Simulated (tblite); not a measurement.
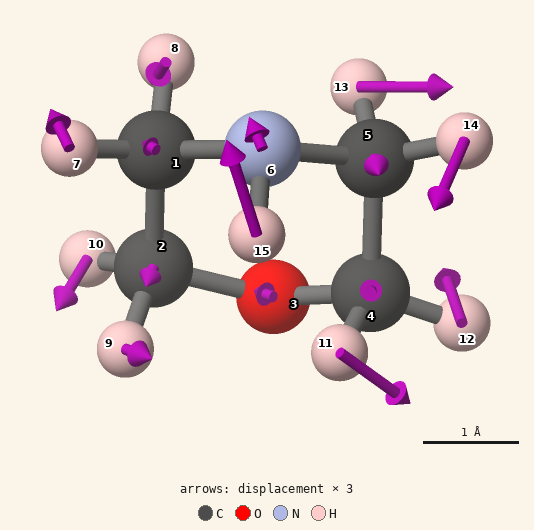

A relaxation of C₄H₉NO. The starting structure is drawn; purple arrows show the displacements, 3 times their true length. The two geometries are superimposed by the best rigid fit.

Style: ball-and-stick. Shown at a tilt.

Theory: GFN2-xTB geometry optimisation, gas phase (tblite 0.8.0). 

Q: Atoms of which element are displaced furthest, and by how much?

A: Hydrogen: up to 0.39 Å, against 0.13 Å for nitrogen.

Q: Describe the change and its energy.

A: The largest moves after the best rigid fit, 0.39 Å, are those of H11, H14 and H15. By element the largest moves are H 0.39 Å, N 0.13 Å, C 0.12 Å, O 0.11 Å. Near-neighbour distances that change, for instance: O3–C4 1.365 → 1.412 Å, N6–H15 1.050 → 1.018 Å, C4–H11 1.128 → 1.103 Å, C1–C2 1.509 → 1.534 Å. Bond angles that change, for instance: O3–C4–H12 113.5° → 106.1°, C4–C5–N6 105.0° → 111.8°, C5–C4–H11 104.0° → 109.5°. Among other motions, torsion angles change about C4–C5 by about 25°, C5–N6 by about 20°. Over 50 geometry steps the energy falls by 0.537 eV.
